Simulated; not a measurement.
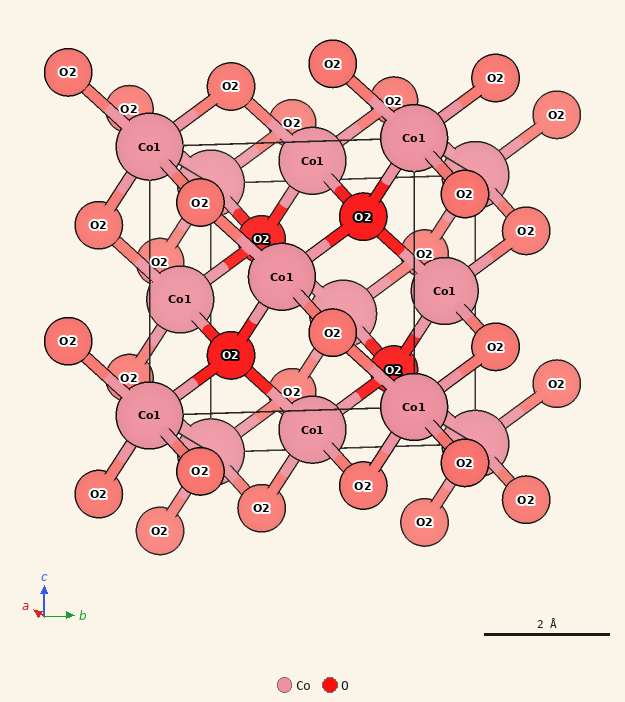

**Figure 1.** The input geometry of the first run (ball-and-stick view of the cell 4 times as large as that of the calculation, set on its symmetry axes, seen at an oblique angle; neighbours outside the cell are drawn fainter; atoms are numbered from 1 in the order of the input). An atom can appear more than once, as a periodic image.

**CoO: a changed input and its effect**

System: CoO (2 atoms in the cell).
Method of the first run: DFT r2SCAN, scalar-relativistic, plane waves, PAW, no spin polarisation.

The structure was built on a prototype by a generator; it need not be a known phase. Text and figures count atoms from 1; the logs count them from 0 in places.

### The input, the first run
```yaml
crystal:
  lattice:
    - [0.0, 2.174480496, 2.174480496]
    - [2.174480496, 0.0, 2.174480496]
    - [2.174480496, 2.174480496, 0.0]
  atoms:
    - { symbol: Co, position: [0.0, 0.0, 0.0] }
    - { symbol: O, position: [0.25, 0.25, 0.25] }
basis:
  ecutwfc: 500
kpoints:
  mp_grid: { grid: [16, 16, 16] }
hamiltonian:
  xc: r2scan
scf:
  occupations: { method: gaussian, width: 0.1 }
  lower_state_search: "off"
output:
  forces: true
  stress: true
  eigenvalues: true
```

Command:
```bash
dft run input.yaml --threads 1 --pin off --max-ram 2560MiB --backend cpu --events-out ev --progress --plain --runs-dir out
```

Hardware: 1 thread of Intel Xeon @ 2.70GHz, 189 GiB of memory available, shared host.

### Output, shortened to warnings, some set-up lines, iterations and results (the first run)
```
Basis set: ecut = 500 eV, 531 PW (Γ), exchange–correlation on 96×96×96 points (64 copies of the dense FFT grid, shifted against one another)
Symmetry: 24 space group operations
k-points: 145 of 4096 (time reversal used)
Initial density: superposition of atomic densities (neutral atoms: chi_scale 0, normalization atom), corrected by the library's trained network
[...]
SCF iter   1: F=-5698.511223 eV  HF=-5698.439877 eV  |F-HF|=7.13e-2  |Δ(HF+E_count)|=         —  Δρ=1.18e-2  dr2=1.84e-2  dr2_τ=1.08e-1  ethr=1.77e-3  ⟨swp⟩=5.4  Hψ=10967  …
SCF iter   2: F=-5698.516056 eV  HF=-5698.516154 eV  |F-HF|=9.80e-5  |Δ(HF+E_count)|=   7.63e-2  Δρ=3.11e-3  dr2=7.45e-4  dr2_τ=3.19e-4  ethr=7.98e-5  ⟨swp⟩=2.0  Hψ=6328  …
SCF iter   3: F=-5698.515637 eV  HF=-5698.516704 eV  |F-HF|=1.07e-3  |Δ(HF+E_count)|=   5.51e-4  Δρ=3.07e-3  dr2=1.04e-3  dr2_τ=3.71e-5  ethr=3.24e-6  ⟨swp⟩=2.0  Hψ=4688  …
SCF iter   4: F=-5698.516412 eV  HF=-5698.516431 eV  |F-HF|=1.89e-5  |Δ(HF+E_count)|=   2.73e-4  Δρ=3.74e-4  dr2=2.91e-5  dr2_τ=8.81e-6  ethr=3.24e-6  ⟨swp⟩=3.0  Hψ=4712  …
SCF iter   5: F=-5698.516412 eV  HF=-5698.516433 eV  |F-HF|=2.04e-5  |Δ(HF+E_count)|=   1.52e-6  Δρ=3.85e-4  dr2=1.99e-5  dr2_τ=5.55e-7  ethr=1.27e-7  ⟨swp⟩=2.6  Hψ=3767  …
SCF iter   6: F=-5698.516429 eV  HF=-5698.516429 eV  |F-HF|=9.03e-8  |Δ(HF+E_count)|=   3.68e-6  Δρ=4.34e-5  dr2=1.78e-7  dr2_τ=3.58e-8  ethr=8.64e-8  ⟨swp⟩=2.3  Hψ=2749  …
SCF iter   7: F=-5698.516429 eV  HF=-5698.516429 eV  |F-HF|=5.72e-10  |Δ(HF+E_count)|=   2.81e-8  Δρ=3.29e-6  dr2=1.84e-9  dr2_τ=2.55e-10  ethr=4.35e-10  ⟨swp⟩=6.0  Hψ=10129  …
SCF 1 converged in 7 iterations: F = -5698.516429 eV  dr2 = 1.84e-9
SCF converged after 7 iterations
Free energy (F): -5698.516429 eV
Harris-Foulkes:  -5698.516429 eV  (|F-HF|=5.72e-10)
Internal energy: -5698.501859 eV  (E = F + TS)
E sigma→0 (E₀):  -5698.509144 eV
Entropy (-TS):   -0.014570 eV (-7.285 meV/atom)
Fermi energy:    13.024066 eV
--- Per-component energies (eV) ---
  E_band       = -358.135717
  E_kinetic    = 625.183403
  E_local      = -3731.426373  (includes V_loc(G=0)·N_el)
  E_nonlocal   = 513.830584
  E_hartree    = 1546.746472
  E_xc         = -227.990863
  E_vxc        = -330.552059  (∫ρ·V_xc dr)
  E_paw        = -1686.814885  (= ΣΔE_a)
  E_vpaw       = -549.390226  (= ΣTr[D̂ρ^β])
  E_aug_tail   = 0.000898  (compensation charges beyond the density's cutoff)
  E_vtau       = 20.724887  (kinetic-family band-sum trace: ∫τ·v_τ [+ j·A + Jᵃ·Aᵃ] dr)
  E_ewald      = -2737.703947
  E_core_change = -0.327147  (= ΣΔE_core)
  E_smearing   = -0.014570  (= −TS)
  E_closure    = 0.000000  (closes the sum)
  Σ components = -5698.516429   (vs F -5698.516429, Δ=0.00e0)
--- Forces (eV/Å), atoms counted from 1 ---
  atom   1  Co    -0.00000000     0.00000000    -0.00000000
  atom   2  O      0.00000000    -0.00000000    -0.00000000
  max |Σ_I F_I| component: 2.04e-16 eV/Å
--- Stress (GPa, compression-positive) ---
       -3.980773      -0.000000       0.000000
        0.000000      -3.980773      -0.000000
        0.000000      -0.000000      -3.980773
  P = ⅓ Tr σ = -3.9808 GPa (-39.808 kbar)
```

The input of the second run differs as follows (lines with − go, lines with + come):
```diff
-  ecutwfc: 500
+  ecutwfc: 420
-  xc: r2scan
+  xc: pbesol
```

How does the second run compare with the first run?

The total energies belong to different methods, so their difference says nothing on which is more stable or more accurate. The pressure goes from −3.98 to −7.10 GPa. The functional changes from r2SCAN to PBEsol. The number of SCF iterations is the same. The plane waves at Γ go from 531 to 411. On the same kind of shared host the second run took about 0.54 times as long.

### Output, shortened to warnings, some set-up lines, iterations and results (the second run)
```
Basis set: ecut = 420 eV, 411 PW (Γ), exchange–correlation on 48×48×48 points (8 copies of the dense FFT grid, shifted against one another)
Symmetry: 24 space group operations
k-points: 145 of 4096 (time reversal used)
Initial density: superposition of atomic densities (neutral atoms: chi_scale 0, normalization atom), corrected by the library's trained network
[...]
SCF iter   1: F=—  HF=-5652.435740 eV  |F-HF|=—  |Δ(HF+E_count)|=         —  Δρ=1.88e-2  dr2=3.82e-2  ethr=1.77e-3  ⟨swp⟩=5.1  Hψ=10164  notcnv=0
SCF iter   2: F=—  HF=-5652.438832 eV  |F-HF|=—  |Δ(HF+E_count)|=   3.09e-3  Δρ=2.15e-2  dr2=4.59e-2  ethr=1.66e-4  ⟨swp⟩=2.0  Hψ=5757  notcnv=0  defer=43
SCF iter   3: F=—  HF=-5652.425188 eV  |F-HF|=—  |Δ(HF+E_count)|=   1.36e-2  Δρ=2.55e-3  dr2=5.80e-4  ethr=1.66e-4  ⟨swp⟩=2.1  Hψ=4193  notcnv=0  defer=43
SCF iter   4: F=—  HF=-5652.425003 eV  |F-HF|=—  |Δ(HF+E_count)|=   1.85e-4  Δρ=7.62e-4  dr2=9.32e-5  ethr=2.52e-6  ⟨swp⟩=2.0  Hψ=3801  notcnv=0  defer=43
SCF iter   5: F=—  HF=-5652.424985 eV  |F-HF|=—  |Δ(HF+E_count)|=   1.77e-5  Δρ=4.49e-4  dr2=2.59e-5  ethr=4.05e-7  ⟨swp⟩=1.0  Hψ=2277  notcnv=0  defer=43
SCF iter   6: F=—  HF=-5652.424981 eV  |F-HF|=—  |Δ(HF+E_count)|=   4.40e-6  Δρ=7.65e-5  dr2=7.17e-7  ethr=1.12e-7  ⟨swp⟩=2.1  Hψ=2603  notcnv=0  defer=43
SCF iter   7: F=-5652.424980 eV  HF=-5652.424980 eV  |F-HF|=1.39e-9  |Δ(HF+E_count)|=   9.62e-8  Δρ=6.21e-6  dr2=2.33e-9  ethr=4.35e-10  ⟨swp⟩=5.7  Hψ=10309  notcnv=0
SCF 1 converged in 7 iterations: F = -5652.424980 eV  dr2 = 2.33e-9
SCF converged after 7 iterations
Free energy (F): -5652.424980 eV
Harris-Foulkes:  -5652.424980 eV  (|F-HF|=1.39e-9)
Internal energy: -5652.411307 eV  (E = F + TS)
E sigma→0 (E₀):  -5652.418144 eV
Entropy (-TS):   -0.013674 eV (-6.837 meV/atom)
Fermi energy:    12.951190 eV
--- Per-component energies (eV) ---
  E_band       = -333.399853
  E_kinetic    = 622.733449
  E_local      = -3722.725221  (includes V_loc(G=0)·N_el)
  E_nonlocal   = 512.683416
  E_hartree    = 1537.074397
  E_xc         = -227.565669
  E_vxc        = -294.053904  (∫ρ·V_xc dr)
  E_paw        = -1637.133742  (= ΣΔE_a)
  E_vpaw       = -526.191760  (= ΣTr[D̂ρ^β])
  E_aug_tail   = 0.002304  (compensation charges beyond the density's cutoff)
  E_ewald      = -2737.703947
  E_core_change = 0.223707  (= ΣΔE_core)
  E_smearing   = -0.013674  (= −TS)
  E_closure    = -0.000000  (closes the sum)
  Σ components = -5652.424980   (vs F -5652.424980, Δ=0.00e0)
--- Forces (eV/Å), atoms counted from 1 ---
  atom   1  Co    -0.00000000     0.00000000     0.00000000
  atom   2  O      0.00000000    -0.00000000     0.00000000
  max |Σ_I F_I| component: 2.78e-16 eV/Å
--- Stress (GPa, compression-positive) ---
       -7.100726       0.000000       0.000000
       -0.000000      -7.100726      -0.000000
        0.000000      -0.000000      -7.100726
  P = ⅓ Tr σ = -7.1007 GPa (-71.007 kbar)
```

### The two runs side by side

```csv
quantity,the first run,the second run
outcome,converged,converged
free energy per atom (eV),−2849.2582,−2826.2125
"energy per atom, smearing taken to zero (eV)",−2849.2546,−2826.2091
gap on the mesh (eV),0.00,0.00
pressure (GPa),−3.98,−7.10
largest force (eV/Å),0.000,0.000
SCF iterations,7,7
irreducible k-points,145,145
plane waves at Γ,531,411
wall time (shared host),8.1 s,4.4 s
```

For both runs: The run has no spin polarisation, so a magnetic state may lie lower. For the second run: The cell is under a tension of 7.1 GPa at this level, so it is not at its volume of zero pressure.
